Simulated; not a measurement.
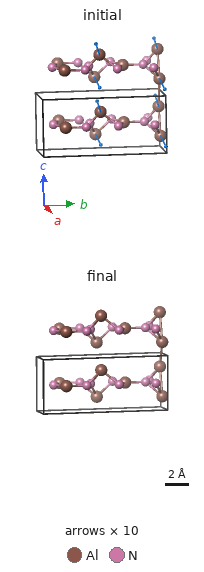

The structure of crystalline AlN (a generated structure, set up in C2) before (top) and after (bottom) a relaxation, at one scale. The blue arrows give the displacements (the part carried along by the change of the cell is left out), 10 times their true length.

A ball-and-stick model of the conventional cell (2 times the calculation's cell), repeated 1 × 1 × 2 with one cell outlined, seen slightly off an axis. Lengths and directions refer to the drawn axes.

These are results of an electronic-structure code, DFT PBE, scalar-relativistic, plane waves, PAW, not measurements. Settings: plane-wave cutoff 420 eV; k-point mesh 12 × 12 × 8; occupations gaussian; smearing width 0.1 eV; no spin polarisation; cell and atoms relaxed; force threshold 0.01 eV/Å; at most 80 steps.

### Describe what moved and what it gained.

The energy falls by 38.4 meV per cell of the calculation in 13 accepted moves (18 points after the start). The largest force component goes from 0.22 to 0.0051 eV/Å. The pressure goes from 0.01 to 0.00 GPa. The line search rejected the trial steps at points 4, 9 of the run, counted from 0. The SCF was repeated 3 times at an unchanged geometry on a basis and grid sized afresh for the cell, which shifted the energy by 5.1 meV per cell of the calculation at most. The largest moves relative to the cell, 0.26 Å, are those of Al atoms. By element the largest moves are Al 0.26 Å, N 0.02 Å. The drawn cell changes as follows: a 3.531 → 3.422 Å (−3.1 %), b 10.929 → 11.031 Å (+0.9 %), c 5.012 → 4.814 Å (−4.0 %), β 96.5° → 85.2°; the volume changes by −5.8 %. Among the contacts that change: Al–Al 2.561 → 2.638 Å, Al–Al 2.636 → 2.707 Å, Al–N 1.885 → 1.929 Å, Al–N 1.929 → 1.896 Å. Among the angles between lasting bonds that change: Al–Al–Al 149.3° → 128.4°, Al–Al–N 137.5° → 153.4°, Al–Al–N 126.9° → 115.9°. The space group stays C2 (No. 5).

Run time: the PBE cell relaxation behind this (6 atoms in its input) needed 19 min on one thread of Arm Neoverse V1, with a peak memory of 0.79 GiB. The command was `dft run input.yaml --threads 1 --pin off --max-ram 2560MiB --backend cpu --events-out ev --progress --plain --runs-dir out`. The host was shared, so the time is rough. The program was a development build.
